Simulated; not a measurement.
System: rocksalt PbSe, space group Fm-3m, 2 atoms in the primitive cell, relaxed with r2SCAN; unstrained, cubic a = 6.177 Å. All lengths are scaled by the strain listed; symmetry fixes the atoms. Points keep the names and reduced coordinates of the unstrained primitive cell. Level of theory: PBE, built-in PAW set, no spin polarisation, no spin-orbit coupling, 8×8×8 k mesh, 420 eV cutoff.

At 0 % the lowest conduction levels at the points plotted lie 0.37 eV (L), 1.93 eV (W), 3.40 eV (U) and 4.67 eV (Γ) above the valence top at L.

How does each level move from −2 % to +4.73 %?

L rises by 0.55 eV, W rises by 0.23 eV, U goes from 3.36 through a maximum of 3.40 eV near +1 % to 3.33 eV and Γ falls by 0.36 eV. Straight lines through the points have slopes of +81 at L, +34 at W and −53 at Γ (meV for each 1 % of strain). The points bend away from straight lines by up to 0.03 eV, so these are means over the range. No slope is given for U, where the curve bends too much. The lowest is the one at L, over the whole range, so among these points the gap stays direct.

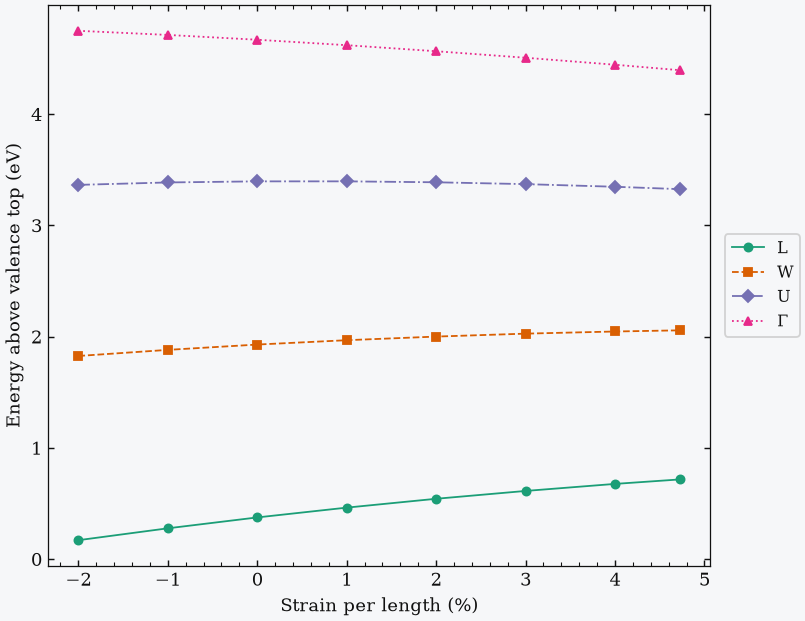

Lowest conduction level at each named k point, counted from the valence-band top at L. The names follow the standardised cell of this lattice; in reduced coordinates of the cell that was run, L is (0.5, 0.5, 0.5), W is (0.5, 0.25, 0.75) and U is (0.625, 0.25, 0.625).

| strain | L (eV) | W (eV) | U (eV) | Γ (eV) |
| --- | --- | --- | --- | --- |
| −2 % | 0.17 | 1.83 | 3.36 | 4.75 |
| −1 % | 0.28 | 1.88 | 3.39 | 4.71 |
| 0 % | 0.37 | 1.93 | 3.40 | 4.67 |
| +1 % | 0.46 | 1.97 | 3.40 | 4.62 |
| +2 % | 0.54 | 2.00 | 3.39 | 4.56 |
| +3 % | 0.61 | 2.03 | 3.37 | 4.51 |
| +4 % | 0.68 | 2.05 | 3.35 | 4.44 |
| +4.73 % | 0.72 | 2.06 | 3.33 | 4.39 |

Spin-orbit coupling is left out, which matters for Pb and Se.

Time and hardware: 8 timed runs behind this (PBE single point; inputs of 2 atoms) needed 0.92 to 4.4 s of wall time each (median 1.1 s), on 2 to 4 threads of AMD EPYC 7R13 (Zen 3), where recorded. Launch command of the longest: `dft run input.yaml --threads 2 --pin off --max-ram 2211MiB --backend cpu --events-out ev --progress --plain --runs-dir out`. Some hosts were shared, so the times are rough. The program was a development build.
